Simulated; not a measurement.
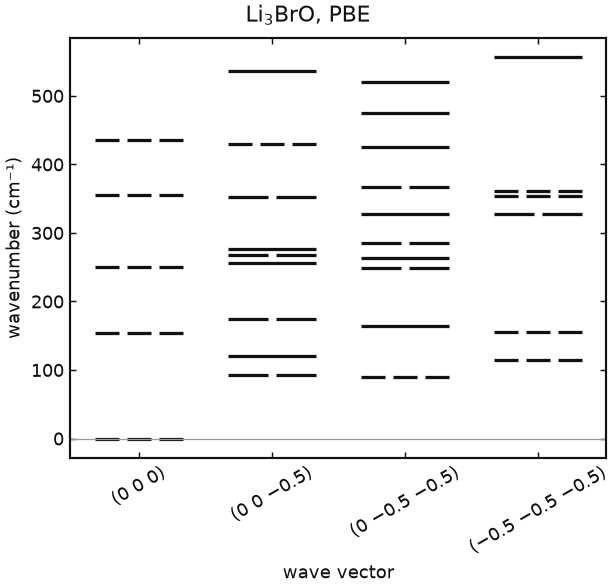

**Figure.** Phonon frequencies at several wave vectors (in fractions of the reciprocal vectors of the given cell) for Li₃BrO, space group Pm-3m (No. 221) (cell built by us, not taken from a database). Imaginary frequencies are drawn as negative.

No frequency is imaginary, so the structure is stable to these displacements at the wave vectors computed. The highest mode among the wave vectors computed lies at 556.4 cm⁻¹, at (−0.5 −0.5 −0.5) (at the zone centre itself the field of polar modes is left out).

Computed with an electronic-structure code: harmonic phonon frequencies at the irreducible points of a q mesh with atoms at rest in the given cell, q in fractions of the reciprocal cell vectors, no long-range term at q = 0, imaginary frequencies are negative, the first points where there are many; plane waves with PAW datasets. Level: PBE, no spin polarisation.

```tsv
setting	value
wave cutoff	420 eV
k mesh	6×6×6
occupations	fixed
pressure	0 GPa
phonon method	linear response
q mesh	2×2×2
```

The given structure:
```xyz
5
Lattice="3.9871 0.0000 0.0000 0.0000 3.9871 0.0000 0.0000 0.0000 3.9871" Properties=species:S:1:pos:R:3 pbc="T T T"
Li    0.0000    0.0000    1.9936
Li    0.0000    1.9936    0.0000
Li    1.9936    0.0000    0.0000
Br    1.9936    1.9936    1.9936
O     0.0000    0.0000    0.0000
```

The PBE phonon run behind this needed 1.9 min of wall time on one thread of Intel Xeon Platinum 8488C (Sapphire Rapids), with a peak memory of 0.71 GiB. Command: `dft run input.yaml --threads 1 --pin off --max-ram 2048MiB --backend cpu --events-out ev --progress --plain --runs-dir out`. The host was shared, so the time is rough. The program was a development build.
